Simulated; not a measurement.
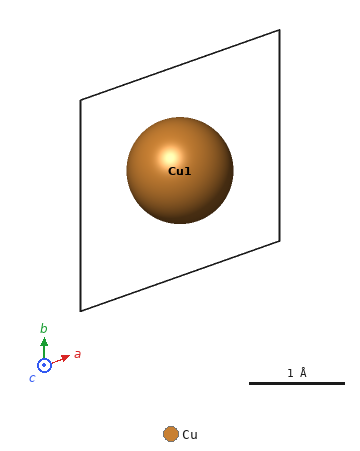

**Figure 1.** The input geometry of run 1 (ball-and-stick view of the reduced cell, along the c axis; atoms are numbered from 1 in the order of the input). An atom can appear more than once, as a periodic image. Near neighbours in the periodic cell (some may lie outside the picture): Cu has 12 Cu at 2.57 Å.

## Two runs on Cu

System: Cu (1 atom in the cell).
Method of run 1: DFT, PBE, plane waves, PAW, no spin polarisation.

The structure was made by a generator, so it may or may not be a known phase. Text and figures count atoms from 1; the logs count them from 0 in places.

### Input file, run 1
```yaml
crystal:
  lattice:
    - [1.2832415992, 0.7408798827, 2.0961379869]
    - [-1.2832415992, 0.7408798827, 2.0961379869]
    - [0.0, -1.4817597654, 2.0961379869]
  atoms:
    - { symbol: Cu, position: [0.5, 0.5, 0.5] }
basis:
  ecutwfc: 420
kpoints:
  mp_grid: { grid: [24, 24, 24] }
hamiltonian:
  xc: pbe
scf:
  occupations: { method: gaussian, width: 0.1 }
  mixing: { algorithm: broyden, beta: 0.05 }
output:
  forces: true
  eigenvalues: true
  stress: true
```

Command:
```bash
dft run input.yaml --threads 1 --pin off --max-ram 2560MiB --backend cpu --events-out ev --progress --plain --runs-dir out
```

Hardware: 1 thread of Intel Xeon @ 2.50GHz (Skylake/Cascade Lake), 189 GiB of memory available, shared host.

### Output, shortened to warnings, some set-up lines, iterations and results (run 1)
```
Basis set: ecut = 420 eV, 259 PW (Γ), exchange–correlation on 36×36×36 points (8 copies of the dense FFT grid, shifted against one another)
Symmetry: 12 space group operations
k-points: 1313 of 13824
Initial density: superposition of atomic densities (neutral atoms: chi_scale 0, normalization atom), corrected by the library's trained network
[...]
SCF iter   1: F=—  HF=-6625.175849 eV  |F-HF|=—  |Δ(HF+E_count)|=         —  Δρ=9.22e-4  dr2=4.28e-5  ethr=1.77e-3  ⟨swp⟩=5.3  Hψ=91496  notcnv=0
SCF iter   2: F=—  HF=-6625.175939 eV  |F-HF|=—  |Δ(HF+E_count)|=   8.99e-5  Δρ=8.33e-4  dr2=3.34e-5  ethr=2.25e-7  ⟨swp⟩=2.3  Hψ=42336  notcnv=0  κ⁻¹=1.0e0(r=1)
SCF iter   3: F=—  HF=-6625.175965 eV  |F-HF|=—  |Δ(HF+E_count)|=   2.62e-5  Δρ=4.74e-4  dr2=5.80e-6  ethr=1.76e-7  ⟨swp⟩=2.2  Hψ=24045  notcnv=0  κ⁻¹=1.3e-4(r=2)
SCF iter   4: F=—  HF=-6625.175961 eV  |F-HF|=—  |Δ(HF+E_count)|=   4.02e-6  Δρ=4.76e-4  dr2=7.41e-6  ethr=3.05e-8  ⟨swp⟩=2.0  Hψ=24598  notcnv=0  κ⁻¹=9.7e-5(r=3)
SCF iter   5: F=—  HF=-6625.175983 eV  |F-HF|=—  |Δ(HF+E_count)|=   2.23e-5  Δρ=3.13e-5  dr2=8.42e-8  ethr=5.26e-10  ⟨swp⟩=4.4  Hψ=86506  notcnv=0  κ⁻¹=8.0e-8(r=4)
SCF iter   6: F=—  HF=-6625.175983 eV  |F-HF|=—  |Δ(HF+E_count)|=   2.49e-9  Δρ=3.57e-5  dr2=1.08e-7  ethr=4.43e-10  ⟨swp⟩=3.0  Hψ=41469  notcnv=0  κ⁻¹=6.7e-8(r=5)
SCF iter   7: F=-6625.175983 eV  HF=-6625.175983 eV  |F-HF|=1.49e-9  |Δ(HF+E_count)|=   2.34e-8  Δρ=6.91e-6  dr2=4.17e-9  ethr=4.43e-10  ⟨swp⟩=2.0  Hψ=63799  notcnv=0
SCF 1 converged in 7 iterations: F = -6625.175983 eV  dr2 = 4.17e-9
SCF converged after 7 iterations
Stability not checked: this state was not tested for a lower state beside it, because the mixer in use, unlike msr1, does not test its closes by its own steps (another_mixer; see scf.mixing.algorithm and scf.lower_state_search)
Free energy (F): -6625.175983 eV
Harris-Foulkes:  -6625.175983 eV  (|F-HF|=1.49e-9)
Internal energy: -6625.174823 eV  (E = F + TS)
E sigma→0 (E₀):  -6625.175403 eV
Entropy (-TS):   -0.001160 eV (-1.160 meV/atom)
Fermi energy:    16.523231 eV
--- Per-component energies (eV) ---
  E_band       = -363.684311
  E_kinetic    = 299.802846
  E_local      = -4073.141146  (includes V_loc(G=0)·N_el)
  E_nonlocal   = 389.920790
  E_hartree    = 1793.620527
  E_xc         = -89.481804
  E_vxc        = -115.469133  (∫ρ·V_xc dr)
  E_paw        = -1662.982360  (= ΣΔE_a)
  E_vpaw       = -452.033593  (= ΣTr[D̂ρ^β])
  E_aug_tail   = 0.000244  (compensation charges beyond the density's cutoff)
  E_ewald      = -3282.913921
  E_smearing   = -0.001160  (= −TS)
  E_closure    = -0.000000  (closes the sum)
  Σ components = -6625.175983   (vs F -6625.175983, Δ=0.00e0)
--- Forces (eV/Å), atoms counted from 1 ---
  atom   1  Cu     0.00000000    -0.00000000     0.00000000
  max |Σ_I F_I| component: 3.37e-29 eV/Å
--- Stress (GPa, compression-positive) ---
        0.022361       0.000000      -0.000000
        0.000000       0.022361      -0.000000
       -0.000000      -0.000000      -0.029167
  P = ⅓ Tr σ = 0.0052 GPa (0.052 kbar)
```

For run 2 the input was changed thus:
```diff
-  mp_grid: { grid: [24, 24, 24] }
+  mp_grid: { grid: [30, 30, 30] }
+  dispersion: d4
-  mixing: { algorithm: broyden, beta: 0.05 }
```

Predict how the results change.

The total energies belong to different models, so their difference says nothing on which is more stable or more accurate. The pressure goes from 0.01 to −6.94 GPa. The SCF takes 6 iterations against 7. The irreducible k-points go from 1313 to 2496. On the same kind of shared host run 2 took about 1.6 times as long.

### Output, shortened to warnings, some set-up lines, iterations and results (run 2)
```
Basis set: ecut = 420 eV, 259 PW (Γ), exchange–correlation on 36×36×36 points (8 copies of the dense FFT grid, shifted against one another)
Symmetry: 12 space group operations
k-points: 2496 of 27000
Initial density: superposition of atomic densities (neutral atoms: chi_scale 0, normalization atom), corrected by the library's trained network
[...]
SCF iter   1: F=—  HF=-6625.729571 eV  |F-HF|=—  |Δ(HF+E_count)|=         —  Δρ=7.19e-4  dr2=1.55e-5  ethr=1.77e-3  ⟨swp⟩=5.3  Hψ=173987  notcnv=0
SCF iter   2: F=—  HF=-6625.729694 eV  |F-HF|=—  |Δ(HF+E_count)|=   1.23e-4  Δρ=3.75e-4  dr2=4.35e-6  ethr=8.17e-8  ⟨swp⟩=3.1  Hψ=89063  notcnv=0
SCF iter   3: F=—  HF=-6625.729708 eV  |F-HF|=—  |Δ(HF+E_count)|=   1.37e-5  Δρ=1.11e-4  dr2=5.34e-7  ethr=2.29e-8  ⟨swp⟩=2.0  Hψ=47736  notcnv=0
SCF iter   4: F=-6625.729708 eV  HF=-6625.729708 eV  |F-HF|=6.92e-8  |Δ(HF+E_count)|=   2.18e-7  Δρ=2.63e-5  dr2=1.66e-8  ethr=2.81e-9  ⟨swp⟩=2.0  Hψ=47737  notcnv=0
SCF iter   5: F=-6625.729708 eV  HF=-6625.729708 eV  |F-HF|=3.84e-10  |Δ(HF+E_count)|=   7.35e-8  Δρ=2.15e-6  dr2=1.17e-10  ethr=8.74e-11  ⟨swp⟩=2.2  Hψ=50174  notcnv=0
SCF iter   6: F=-6625.729708 eV  HF=-6625.729708 eV  |F-HF|=7.28e-12  |Δ(HF+E_count)|=  2.64e-10  Δρ=1.16e-7  dr2=9.42e-13  ethr=1.00e-12  ⟨swp⟩=1.9  Hψ=112728  notcnv=0
SCF 1 converged in 6 iterations: F = -6625.729708 eV  dr2 = 9.42e-13
SCF converged after 6 iterations
Free energy (F): -6625.729708 eV
Harris-Foulkes:  -6625.729708 eV  (|F-HF|=7.28e-12)
Internal energy: -6625.728486 eV  (E = F + TS)
E sigma→0 (E₀):  -6625.729097 eV
Entropy (-TS):   -0.001222 eV (-1.222 meV/atom)
Fermi energy:    16.530482 eV
--- Per-component energies (eV) ---
  E_band       = -363.746741
  E_kinetic    = 299.791372
  E_local      = -4073.032142  (includes V_loc(G=0)·N_el)
  E_nonlocal   = 389.885124
  E_hartree    = 1793.529695
  E_xc         = -89.483312
  E_vxc        = -115.471175  (∫ρ·V_xc dr)
  E_paw        = -1662.951267  (= ΣΔE_a)
  E_vpaw       = -451.979637  (= ΣTr[D̂ρ^β])
  E_aug_tail   = 0.000244  (compensation charges beyond the density's cutoff)
  E_ewald      = -3282.913921
  E_disp       = -0.554280  (pairwise vdW)
  E_smearing   = -0.001222  (= −TS)
  E_closure    = -0.000000  (closes the sum)
  Σ components = -6625.729708   (vs F -6625.729708, Δ=0.00e0)
--- Forces (eV/Å), atoms counted from 1 ---
  atom   1  Cu    -0.00000000     0.00000000     0.00000000
  max |Σ_I F_I| component: 3.37e-29 eV/Å
--- Stress (GPa, compression-positive) ---
       -6.919558       0.000000       0.000000
        0.000000      -6.919558      -0.000000
        0.000000      -0.000000      -6.969900
  P = ⅓ Tr σ = -6.9363 GPa (-69.363 kbar)
```

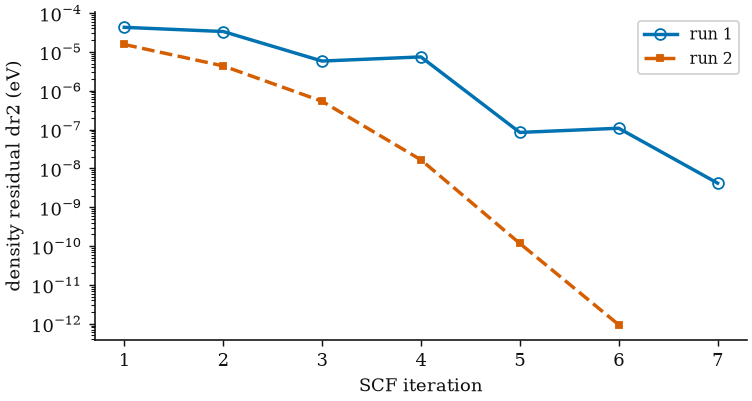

**Figure 2.** Convergence of the two runs: density residual dr2 against the SCF iteration. Run 1 takes 7 iterations in all, and run 2 takes 6.

### The two runs side by side

| quantity | run 1 | run 2 |
| --- | --- | --- |
| outcome | converged | converged |
| free energy per atom (eV) | −6625.1760 | −6625.7297 |
| energy per atom, smearing taken to zero (eV) | −6625.1754 | −6625.7291 |
| gap on the mesh (eV) | 0.00 | 0.00 |
| pressure (GPa) | 0.01 | −6.94 |
| largest force (eV/Å) | 0.000 | 0.000 |
| SCF iterations | 7 | 6 |
| irreducible k-points | 1313 | 2496 |
| plane waves at Γ | 259 | 259 |
| wall time (shared host) | 46 s | 72 s |

For run 2: The cell is under a tension of 6.9 GPa at this level, so it is not at its volume of zero pressure.
